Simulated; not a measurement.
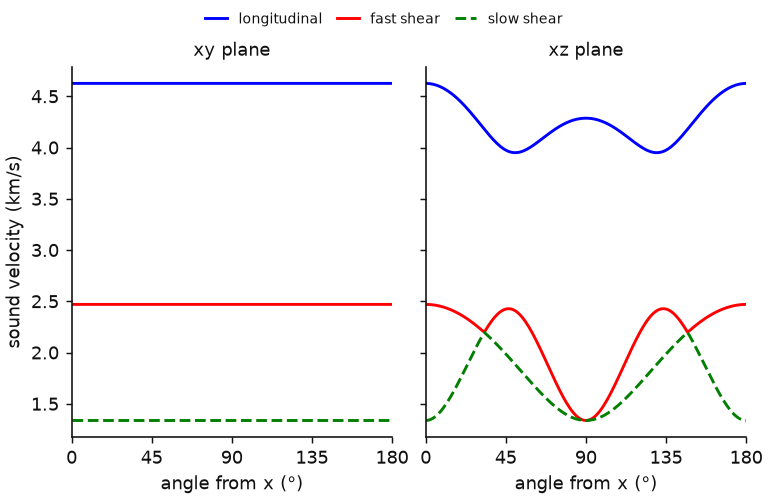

The figure shows the sound velocities against the direction of travel in the xy and xz planes, from the elastic constants and the density for FePt₃, space group P-6m2 (No. 187) (cell built by us, not taken from a database).

Starting cell:
```
CELL_PARAMETERS angstrom
2.75102 0.00000 0.00000
-1.37551 2.38245 0.00000
0.00000 0.00000 9.12846
ATOMIC_POSITIONS crystal
Fe 0.66667 0.33333 0.50000
Pt 0.66667 0.33333 0.00000
Pt 0.33333 0.66667 0.73123
Pt 0.33333 0.66667 0.26877
```

Method: elastic stress-strain coefficients at zero temperature from small strains of the given cell, Voigt order xx yy zz yz xz xy, Cartesian axes of the cell vectors; plane waves with PAW datasets, Γ-centred k mesh. Level: PBE, collinear spin. The state reached is ferromagnetic.

wave cutoff 420 eV; k mesh 18×18×6; occupations Gaussian; smearing width 0.2 eV; ions relaxed; strain amplitude 0.005.

### How fast does sound travel along the Cartesian axes?

Along x the longitudinal wave runs at 4.63 km/s and the transverse ones at 2.47 and 1.34 km/s; along y the longitudinal wave runs at 4.63 km/s and the transverse ones at 2.47 and 1.34 km/s; along z the longitudinal wave runs at 4.29 km/s and the transverse ones at 1.34 and 1.34 km/s; along x + y they run at 4.63, 2.47 and 1.34 km/s (density 17.8 g/cm³).

Caveats: metal sensitive to the k mesh.

Run time: the PBE elastic-constant run behind this (4 atoms in its input) took 11 min on 4 threads of Intel Xeon 6975P-C (Granite Rapids), with a peak memory of 2.4 GiB. The command was `dft run input.yaml --threads 4 --pin off --max-ram 8192MiB --backend cpu --events-out ev --progress --plain --runs-dir out`. The host was shared, and the program was a development build.
